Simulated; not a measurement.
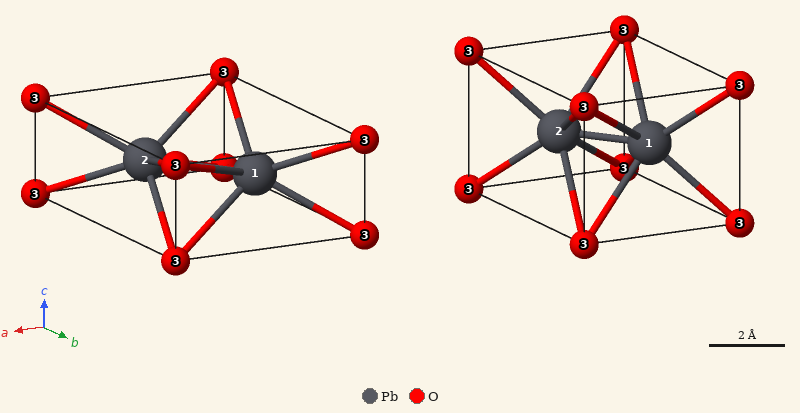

Two geometries of solid Pb2O (a generated structure, set up in P6/mmm) (coarse preliminary run), drawn at one scale. One is the start of a relaxation, the other its converged end. Style: ball-and-stick. Shown: the cell of the calculation, from a free direction.

The calculation used DFT PBE, scalar-relativistic, plane waves, PAW. Settings: plane-wave cutoff 420 eV; k-point mesh 6 × 6 × 4; occupations gaussian; smearing width 0.1 eV; no spin polarisation; cell and atoms relaxed; force threshold 0.04 eV/Å; at most 70 steps.

Q: Which one is relaxed?

A: The left one is the relaxed one. The energy falls by 777 meV per atom in 12 accepted moves (16 points after the start). All forces vanish by symmetry, so only the cell relaxes. The pressure goes from 20.88 to 0.01 GPa. The line search rejected the trial step at point 10 of the run, counted from 0. The SCF was repeated 3 times at an unchanged geometry on a basis and grid sized afresh for the cell, which shifted the energy by 21.9 meV per atom at most. The atoms keep their places relative to the cell (all moves are under 0.005 Å). Cell: a = b 4.359 → 5.295 Å (+21.5 %), c 4.270 → 2.959 Å (−30.7 %). Volume +2.3 %. Some distances before and after: Pb1–Pb1 4.270 → 2.959 Å, Pb1–Pb2 2.516 → 3.057 Å, Pb1–O3 3.300 → 3.396 Å. The space group stays P6/mmm (No. 191). The run took 41 s on 1 thread of Arm Neoverse V1, with other jobs on the host, peak memory 0.34 GiB.
